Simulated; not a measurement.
## ZnS: band-structure calculation

The run: band-structure calculation of ZnS (2 atoms in the cell). Method and program: DFT, LDA, PAW with the program's default frozen-core files, scalar-relativistic, no spin polarisation.

Its volume is 0.55 times that of the source entry. It belongs to a series of runs on one base structure; here: volume scaled by 0.55, PAW files. Figures and captions count atoms from 1; the log counts them from 0 in places.

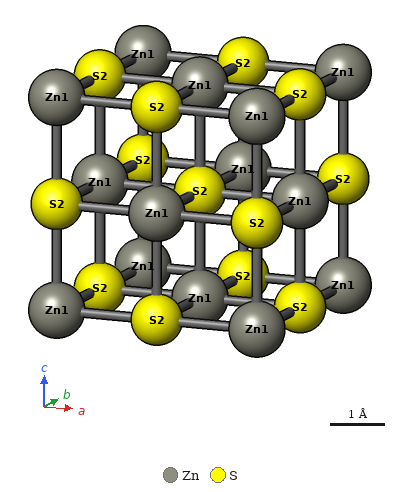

*The structure as given in the input (ball-and-stick view of the cell 4 times as large as that of the calculation, set on its symmetry axes, seen slightly off an axis; atoms are numbered from 1 in the order of the input).*

## Input file
```yaml
crystal:
  lattice:
    - [0.0, 2.0345793067, 2.0345793067]
    - [2.0345793067, 0.0, 2.0345793067]
    - [2.0345793067, 2.0345793067, 0.0]
  atoms:
    - { symbol: Zn, position: [0.0, 0.0, 0.0] }
    - { symbol: S, position: [0.5, 0.5, 0.5] }
kpoints:
  mp_grid: { grid: [16, 16, 16] }
  band_path:
    path:
      - [0.0, 0.0, 0.0]
      - [0.5, 0.0, 0.5]
      - [0.625, 0.25, 0.625]
      - [0.375, 0.375, 0.75]
      - [0.0, 0.0, 0.0]
      - [0.5, 0.5, 0.5]
      - [0.5, 0.25, 0.75]
      - [0.5, 0.0, 0.5]
    npoints: 8
scf:
  occupations: { method: fermi_dirac, width: 0.08 }
hamiltonian:
  xc: lda
  pseudopotentials: { kind: paw }
output:
  forces: true
  stress: true
  eigenvalues: true
  populations: true
  dos: { projected: true, de: 0.2, e_range: [-14, 8] }
  write_density: true
  write_potential: true
  elf: true
  volumetric_format: npy
```

Command:
```bash
dft run input.yaml --threads 1 --pin off --max-ram 2048MiB --backend cpu --events-out ev --progress --plain --runs-dir out
```

## Log
```
Engine: dft, x86_64-unknown-linux-gnu
Pseudopotentials: kind: paw
Pseudopotential: Zn, paw, valence charge 12, recommended cutoff 420 eV (normal), Zn.paw
Pseudopotential: S, paw, valence charge 6, recommended cutoff 420 eV (normal), S.paw
Functional definition: SPW92
  exchange = slater_x
  correlation = pw_c
Crystal: 2 atoms, lattice volume = 16.844 Å³
Basis set: ecut = 420 eV, 331 PW (Γ)
Bands: 13, of which v1, the nominal top of the filled ones, is band 9 counted from 1 (8 counted from 0)
Symmetry: 48 space group operations
Space group: Fm-3m (ITA 225), of the structure as read, at distance tolerance 2.6e-5 Å
k-points: 145 of 4096
Non-local potential: Zn, projectors of the file, l = 0: 2, l = 1: 2, l = 2: 3, l = 3: 1
Non-local potential: S, projectors of the file, l = 0: 2, l = 1: 2, l = 2: 2
PAW form: soft (Blöchl's): semilocal exchange-correlation on the pseudo side does not see the compensation charge
PAW frozen core: Zn, regenerated for the run's functional, and the local potential with it (the file was generated under x = pbe(κ = 0.804, μ = 0.2195149727645171), c = pbe(β = 0.06672455060314922))
PAW frozen core: S, regenerated for the run's functional, and the local potential with it (the file was generated under x = pbe(κ = 0.804, μ = 0.2195149727645171), c = pbe(β = 0.06672455060314922))
PAW one-centre angular grid: Zn, 590 points (default); XC on 64 Gauss nodes
PAW one-centre angular grid: S, 110 points (default); XC on 64 Gauss nodes
Initial density: superposition of atomic densities (neutral atoms: chi_scale 0, normalization atom), corrected by the library's trained network
Initial wavefunctions: pseudopotential atomic-orbital guess
Functional: x = slater, c = lda
SCF iter   1: F=—  HF=-4110.834577 eV  |F-HF|=—  |Δ(HF+E_count)|=         —  Δρ=2.47e-2  dr2=3.75e-2  ethr=1.77e-3  ⟨swp⟩=5.6  Hψ=12060  notcnv=0
preconditioner: auto → none  [metal: Δε(μ)=0.055 eV  Ē_g=16.789 eV  σ=0.080 eV  W_gap=0.17  n_scr=8 (ndim 8)  ℏωp=38.4 eV  f_vac=0.000  D(μ)=0.31/eV (n_scr^D=0)  sad-step TF]
SCF iter   2: F=—  HF=-4110.821489 eV  |F-HF|=—  |Δ(HF+E_count)|=   1.31e-2  Δρ=4.76e-3  dr2=2.72e-3  ethr=2.08e-4  ⟨swp⟩=2.0  Hψ=4743  notcnv=0
SCF iter   3: F=—  HF=-4110.818557 eV  |F-HF|=—  |Δ(HF+E_count)|=   2.93e-3  Δρ=5.25e-3  dr2=1.57e-3  ethr=1.51e-5  ⟨swp⟩=2.0  Hψ=3633  notcnv=0
SCF iter   4: F=—  HF=-4110.818057 eV  |F-HF|=—  |Δ(HF+E_count)|=   5.00e-4  Δρ=1.11e-3  dr2=8.80e-5  ethr=8.73e-6  ⟨swp⟩=1.1  Hψ=1921  notcnv=0
SCF iter   5: F=—  HF=-4110.818011 eV  |F-HF|=—  |Δ(HF+E_count)|=   4.58e-5  Δρ=1.42e-4  dr2=2.06e-6  ethr=4.89e-7  ⟨swp⟩=2.0  Hψ=3168  notcnv=0
SCF iter   6: F=—  HF=-4110.818010 eV  |F-HF|=—  |Δ(HF+E_count)|=   9.13e-7  Δρ=5.16e-5  dr2=2.36e-7  ethr=1.15e-8  ⟨swp⟩=2.1  Hψ=2986  notcnv=0
SCF iter   7: F=-4110.818010 eV  HF=-4110.818010 eV  |F-HF|=1.85e-9  |Δ(HF+E_count)|=   1.07e-7  Δρ=5.36e-6  dr2=2.26e-9  ethr=5.56e-10  ⟨swp⟩=8.6  Hψ=12959  notcnv=0
SCF 1 converged in 7 iterations: F = -4110.818010 eV  dr2 = 2.26e-9
  greatest PAW one-centre occupation: 0.982 electrons in one spin orbital (limit 2), on the Zn atom at site 0 (counted from 0), in its partial waves of l = 2
```

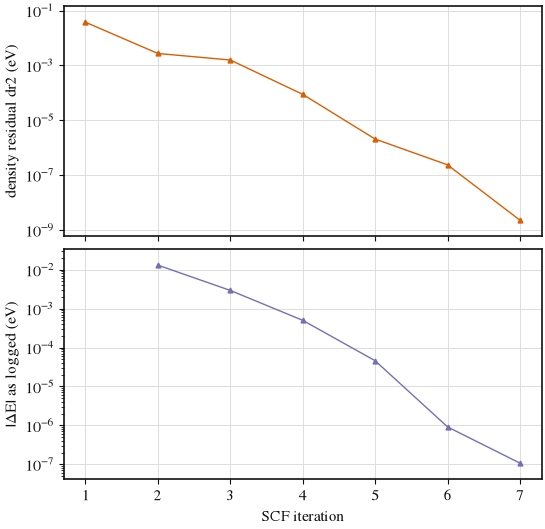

*Convergence of the self-consistent field: density residual dr2 and size of the energy change against the SCF iteration.*

The residual falls at every step.

```
NSCF: frozen V_eff on 57 k-points
SCF converged after 7 iterations
Free energy (F): -4110.818010 eV
Harris-Foulkes:  -4110.818010 eV  (|F-HF|=1.85e-9)
Internal energy: -4110.811912 eV  (E = F + TS)
E sigma→0 (E₀):  -4110.814961 eV
Entropy (-TS):   -0.006099 eV (-3.049 meV/atom)
Fermi energy:    22.536291 eV
--- Per-component energies (eV) ---
  E_band       = 227.931194
  E_kinetic    = 272.623129
  E_local      = -1317.548791  (includes V_loc(G=0)·N_el)
  E_nonlocal   = 649.012252
  E_hartree    = 589.837952
  E_xc         = -247.390803
  E_vxc        = -160.821497  (∫ρ·V_xc dr)
  E_paw        = -2321.192090  (= ΣΔE_a)
  E_vpaw       = -395.010704  (= ΣTr[D̂ρ^β])
  E_aug_tail   = -0.000407  (compensation charges beyond the density's cutoff)
  E_ewald      = -1737.863492
  E_core_change = 1.710339  (= ΣΔE_core)
  E_smearing   = -0.006099  (= −TS)
  E_closure    = -0.000000  (closes the sum)
  Σ components = -4110.818010   (vs F -4110.818010, Δ=0.00e0)
--- Forces (eV/Å), atoms counted from 1 ---
  atom   1  Zn    -0.00000000    -0.00000000     0.00000000
  atom   2  S      0.00000000    -0.00000000     0.00000000
  max |Σ_I F_I| component: 3.16e-30 eV/Å
--- Stress (GPa, compression-positive) ---
      242.215238      -0.000000       0.000000
       -0.000000     242.215238       0.000000
       -0.000000       0.000000     242.215238
  P = ⅓ Tr σ = 242.2152 GPa (2422.152 kbar)
--- Band table (eV; the first three rows and the last of 145) ---
  k-point 0: bands = ["0.3702", "11.8858", "11.8858", "11.8858", "11.9043", "11.9043", "20.5137", "20.5137", "20.5137", "30.2987", "30.2987", "30.2987", "31.7599"]
  k-point 1: bands = ["0.4684", "11.8458", "11.8492", "11.8492", "11.9191", "11.9191", "20.0701", "20.5760", "20.5760", "29.8082", "30.3681", "30.3681", "32.1019"]
  k-point 2: bands = ["0.7613", "11.7079", "11.7079", "11.7181", "12.0037", "12.0037", "18.9476", "20.7530", "20.7530", "28.8579", "30.4507", "30.4507", "33.0617"]
  k-point 144: bands = ["5.7541", "10.4861", "10.4861", "10.9208", "12.9511", "14.2259", "14.2259", "14.7155", "15.1458", "28.3327", "30.2561", "30.2561", "30.4169"]
--- Löwdin populations: 2 sites ---
  site symbol       q [e]
     0     Zn     10.5987
     1      S      7.0673
  spilling = 0.018554 (of n_electrons = 18.000000)
```

## File dos.tsv
```
# E-E_F[eV]	g_bin_mean(E)[states/eV]	N(E)
# format = dft-dos/2
# fermi_ev = 22.536291
# fermi_mp_grid = 16 16 16
# fermi_mp_shift = 0 0 0
# tetrahedron_fermi_ev = 22.415075
# g_bin_mean(E): the states in a bin one row spacing wide, centred on E, divided by that spacing. States that the method places at a single energy (under output.dos.method: tetrahedron, those of a tetrahedron whose four corners have one energy) are counted whole in the row whose bin holds that energy (on the edge of two bins, in the lower row). The sum of g_bin_mean over a run of rows, times the row spacing, is the number of states from half a spacing under the first of them to half a spacing over the last (a plain sum, not the trapezoid rule).
-14.000000	2.450310e-1	2.091729e0
-13.800000	3.100425e-1	2.147033e0
-13.600000	3.929116e-1	2.216462e0
-13.400000	5.257008e-1	2.307094e0
-13.200000	7.559841e-1	2.429615e0
-13.000000	9.739130e-1	2.604428e0
-12.800000	1.167817e0	2.819902e0
-12.600000	1.711877e0	3.113998e0
-12.400000	1.355465e0	3.432653e0
-12.200000	6.450203e-1	3.621437e0
-12.000000	2.019647e0	3.835082e0
-11.800000	3.890560e0	4.465249e0
-11.600000	4.318333e0	5.256077e0
-11.400000	4.435062e0	6.237111e0
-11.200000	2.674243e0	6.910296e0
-11.000000	1.917130e0	7.359288e0
-10.800000	1.398977e0	7.688848e0
-10.600000	1.072999e0	7.908375e0
-10.400000	1.620081e0	8.180706e0
-10.200000	2.166217e0	8.550649e0
-10.000000	3.432666e0	9.085663e0
-9.800000	6.660428e0	1.010865e1
-9.600000	3.545674e0	1.129974e1
-9.400000	1.291890e0	1.167036e1
-9.200000	7.147458e-1	1.185500e1
-9.000000	2.786761e-1	1.195047e1
-8.800000	3.464165e-1	1.198820e1
-8.600000	1.851489e0	1.226589e1
-8.400000	1.098856e0	1.252765e1
-8.200000	8.450030e-1	1.272143e1
-8.000000	7.311246e-1	1.287683e1
-7.800000	6.594384e-1	1.301268e1
-7.600000	8.065766e-1	1.315327e1
-7.400000	1.003847e0	1.334322e1
-7.200000	9.109728e-1	1.353746e1
-7.000000	8.137584e-1	1.370563e1
-6.800000	8.226526e-1	1.386974e1
-6.600000	8.253589e-1	1.403197e1
-6.400000	8.523601e-1	1.420372e1
-6.200000	8.107155e-1	1.436811e1
-6.000000	7.896345e-1	1.452765e1
-5.800000	7.642021e-1	1.468401e1
-5.600000	7.464691e-1	1.483409e1
-5.400000	7.421712e-1	1.498346e1
-5.200000	7.297593e-1	1.513108e1
-5.000000	7.023248e-1	1.527364e1
-4.800000	6.974873e-1	1.541337e1
-4.600000	6.869638e-1	1.555236e1
-4.400000	6.665851e-1	1.568795e1
-4.200000	6.461847e-1	1.581866e1
-4.000000	6.433414e-1	1.594723e1
-3.800000	6.392762e-1	1.607625e1
-3.600000	6.177689e-1	1.620176e1
-3.400000	5.991291e-1	1.632335e1
-3.200000	5.970547e-1	1.644239e1
-3.000000	5.843212e-1	1.656158e1
-2.800000	5.723513e-1	1.667696e1
-2.600000	5.635779e-1	1.678995e1
-2.400000	5.562891e-1	1.690223e1
-2.200000	5.386496e-1	1.701299e1
-2.000000	5.193838e-1	1.711836e1
-1.800000	5.003677e-1	1.721922e1
-1.600000	4.853969e-1	1.731799e1
-1.400000	4.818264e-1	1.741472e1
-1.200000	4.725613e-1	1.751026e1
-1.000000	4.623248e-1	1.760384e1
-0.800000	4.464073e-1	1.769488e1
-0.600000	4.480306e-1	1.778276e1
-0.400000	4.999339e-1	1.787941e1
-0.200000	3.893019e-1	1.797165e1
0.000000	1.510659e-1	1.802750e1
0.200000	8.842130e-2	1.804512e1
0.400000	1.046443e-1	1.806444e1
0.600000	1.232000e-1	1.808711e1
0.800000	1.442111e-1	1.811384e1
1.000000	1.692304e-1	1.814496e1
1.200000	2.012233e-1	1.818195e1
1.400000	2.331546e-1	1.822540e1
1.600000	2.660900e-1	1.827529e1
1.800000	3.002116e-1	1.833186e1
2.000000	3.371529e-1	1.839552e1
2.200000	3.715694e-1	1.846664e1
2.400000	3.998531e-1	1.854372e1
2.600000	4.345853e-1	1.862699e1
2.800000	5.270136e-1	1.871972e1
3.000000	7.007819e-1	1.884404e1
3.200000	7.996455e-1	1.899537e1
3.400000	7.769744e-1	1.915759e1
3.600000	7.563171e-1	1.930665e1
3.800000	9.484879e-1	1.947775e1
4.000000	9.091950e-1	1.966586e1
4.200000	8.512251e-1	1.984136e1
4.400000	8.187485e-1	2.000779e1
4.600000	8.158520e-1	2.017042e1
4.800000	8.530094e-1	2.033585e1
5.000000	9.217325e-1	2.051341e1
5.200000	1.026671e0	2.070395e1
5.400000	1.112765e0	2.092104e1
5.600000	1.083340e0	2.114845e1
5.800000	8.183737e-1	2.133762e1
6.000000	7.582544e-1	2.149149e1
6.200000	7.020131e-1	2.163867e1
6.400000	7.589676e-1	2.178054e1
6.600000	7.986401e-1	2.193814e1
6.800000	7.609417e-1	2.209649e1
7.000000	7.368294e-1	2.224501e1
7.200000	7.060919e-1	2.239091e1
7.400000	6.817358e-1	2.252733e1
7.600000	6.700065e-1	2.266340e1
7.800000	7.816988e-1	2.279959e1
8.000000	7.170325e-1	2.296383e1
```

## File populations.tsv
```
# site	symbol	l	j	q
# orbitals = lowdin
# n_electrons = 18.000000
# spilling = 0.018554
0	Zn	0_4S	-	0.712360
0	Zn	2_3D	-	9.886358
1	S	0_3S	-	1.768133
1	S	1_3P	-	5.299176
```

## File rho_z.tsv
```
# z_ang	rho[e/angstrom^3]
# format = dft-planar-average/11
# lattice	0.000000000	2.034579307	2.034579307
# lattice	2.034579307	0.000000000	2.034579307
# lattice	2.034579307	2.034579307	0.000000000
# sites	2
# site	30	0.000000000	0.000000000	0.000000000
# site	16	2.034579307	2.034579307	2.034579307
0.000000	2.375714e0
0.143866	2.132016e0
0.287733	1.597769e0
0.431599	1.119327e0
0.575466	8.511527e-1
0.719332	7.464849e-1
0.863199	7.128274e-1
1.007065	6.932060e-1
1.150932	6.715207e-1
1.294798	6.520091e-1
1.438665	6.438307e-1
1.582531	6.520091e-1
1.726398	6.715207e-1
1.870264	6.932060e-1
2.014131	7.128274e-1
2.157997	7.464849e-1
2.301864	8.511527e-1
2.445730	1.119327e0
2.589597	1.597769e0
2.733463	2.132016e0
```

## File v_z.tsv
```
# z_ang	v_es[eV]	v_tot[eV]
# format = dft-planar-average/11
# xc	lda
# density_cutoff_ev	1680
# datasets	Zn=:simpson_from_first_knot:soft:shift=-1931363	S=:simpson_from_first_knot:soft:shift=-1176600
# lattice	0.000000000	2.034579307	2.034579307
# lattice	2.034579307	0.000000000	2.034579307
# lattice	2.034579307	2.034579307	0.000000000
# sites	2
# site	30	0.000000000	0.000000000	0.000000000
# site	16	2.034579307	2.034579307	2.034579307
0.000000	6.995210e0	-8.203829e0
0.143866	7.137391e0	-8.011577e0
0.287733	7.521701e0	-7.476806e0
0.431599	7.888992e0	-6.875145e0
0.575466	7.942407e0	-6.548963e0
0.719332	7.733933e0	-6.525555e0
0.863199	7.624884e0	-6.548345e0
1.007065	7.825487e0	-6.452971e0
1.150932	8.096069e0	-6.402294e0
1.294798	8.146266e0	-6.552224e0
1.438665	8.099136e0	-6.677967e0
1.582531	8.146266e0	-6.552224e0
1.726398	8.096069e0	-6.402294e0
1.870264	7.825487e0	-6.452971e0
2.014131	7.624884e0	-6.548345e0
2.157997	7.733933e0	-6.525555e0
2.301864	7.942407e0	-6.548963e0
2.445730	7.888992e0	-6.875145e0
2.589597	7.521701e0	-7.476806e0
2.733463	7.137391e0	-8.011577e0
```

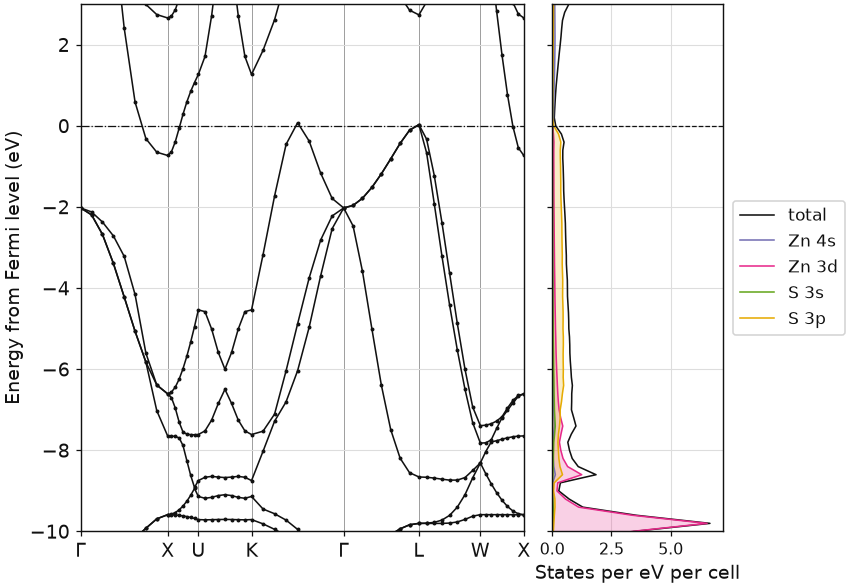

*Band structure along Γ–X–U–K–Γ–L–W–X and density of states (projected on Löwdin-orthogonalised atomic shells), with energies from the Fermi level.*

Bands cross the Fermi level: a metal at this level of theory.

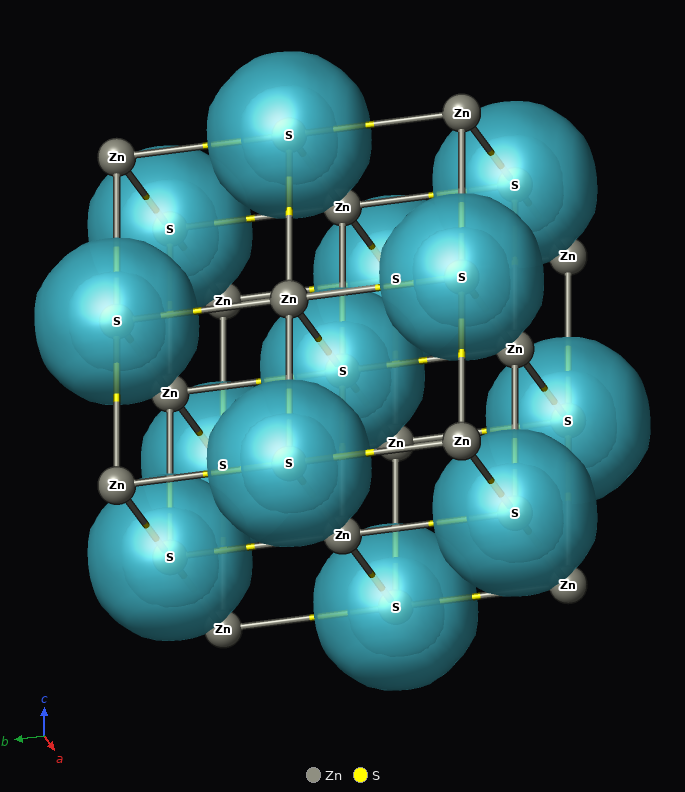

*Isosurface of the electron localisation function at 0.7 (cyan), seen at an oblique angle. Only the valence region is drawn (cores and ρ < 0.01 e/Å³ removed). Sticks mark near contacts. The outline is the cell set on symmetry axes.*

Values along some short contacts: Zn–S (2.03 Å): the ELF is about 0.55 at the midpoint. The fields are those of the smooth PAW valence density.

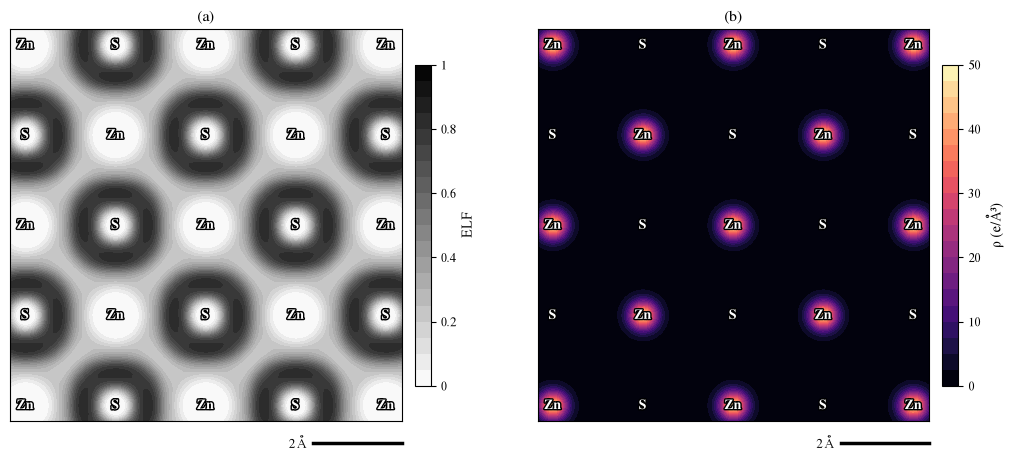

*(a) ELF; (b) valence pseudo-density on the (001) plane of the conventional cell.*

Zn–S (2.03 Å): ρ is about 0.87 e/Å³ halfway; the ELF is about 0.55 at the midpoint. Away from the nuclei the density in this plane falls to 0.34 e/Å³ at its lowest.

## Key numbers

| quantity | value |
| --- | --- |
| outcome | converged |
| space group (tolerance 0.01 Å) | Fm-3m (225) |
| electrons treated | 18 |
| free energy | −4110.8180 eV |
| Fermi energy | 22.536 eV |
| pressure | 242.22 GPa |
| electronic character | metal |
| largest force (length of the vector) | under 0.001 eV/Å |
| hardware | 1 thread of Intel Xeon @ 2.50GHz (Skylake/Cascade Lake), 64 GiB of memory available, shared host |
| wall time | 3.5 s |
| peak memory | 0.38 GiB |

## Remarks

The cell is under a pressure of 242 GPa at this level, so it is not at its volume of zero pressure.
